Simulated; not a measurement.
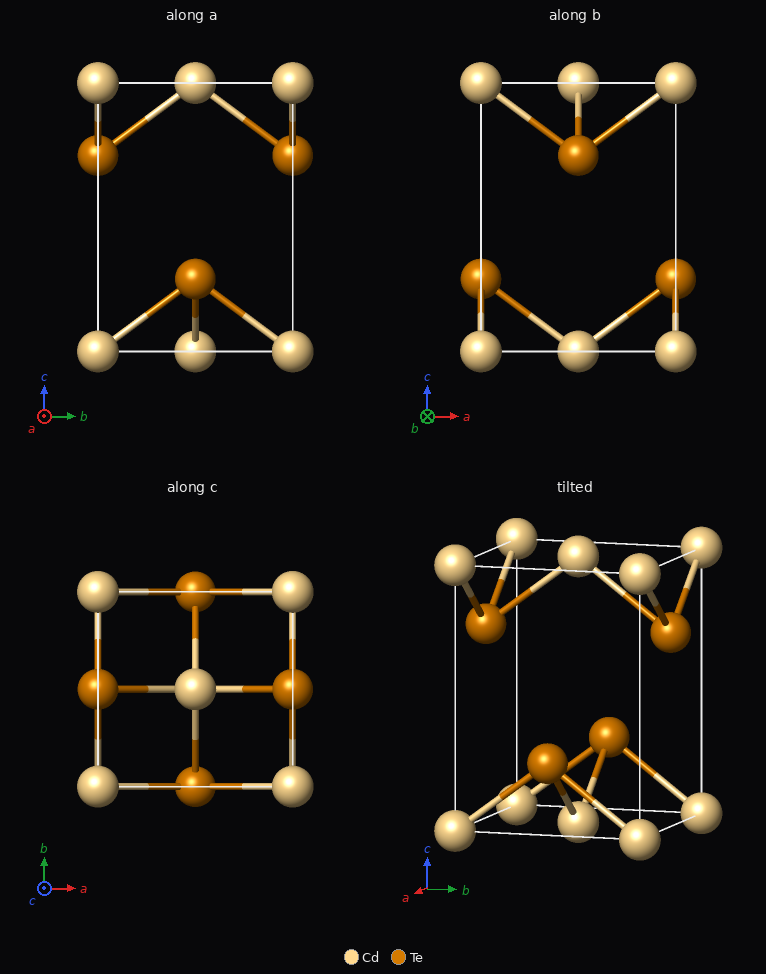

Ball-and-stick representation of a periodic structure, projected along the a axis, along the b axis, along the c axis and slightly off an axis. Atoms at the boundary of the conventional unit cell (the box) are drawn once for each face, edge or corner they touch.

Lattice parameters: a = 4.7034 Å, b = 4.7034 Å, c = 6.4825 Å, α = 90.000°, β = 90.000°, γ = 90.000°.

> Give the structure in the form of a CIF with its space group and independent sites, with free fractional coordinates to two decimals.

```cif
data_structure
_symmetry_space_group_name_H-M 'P 4/n m m :1'
_symmetry_Int_Tables_number 129
_cell_length_a 4.7034
_cell_length_b 4.7034
_cell_length_c 6.4825
_cell_angle_alpha 90.000
_cell_angle_beta 90.000
_cell_angle_gamma 90.000
_cell_volume 143.40
loop_
_atom_site_label
_atom_site_type_symbol
_atom_site_symmetry_multiplicity
_atom_site_Wyckoff_symbol
_atom_site_fract_x
_atom_site_fract_y
_atom_site_fract_z
_atom_site_occupancy
Cd1 Cd 2 a 0.00 0.00 0.00 1
Te1 Te 2 c 0.50 0.00 0.73 1
```

The model was built from a structure type filled with these elements by a generator (whether the compound takes this form wasn't checked). What is shown is the relaxed result from DFT PBE, scalar-relativistic, plane waves, PAW.

Timing: the PBE cell relaxation behind this (4 atoms in its input) took 48 s of wall time on one thread of Arm Neoverse V2, with a peak memory of 0.45 GiB. Launch command: `dft run input.yaml --threads 1 --pin off --max-ram 2048MiB --backend cpu --events-out ev --progress --plain --runs-dir out`. The host was shared, so the time is rough. The program was a development build.
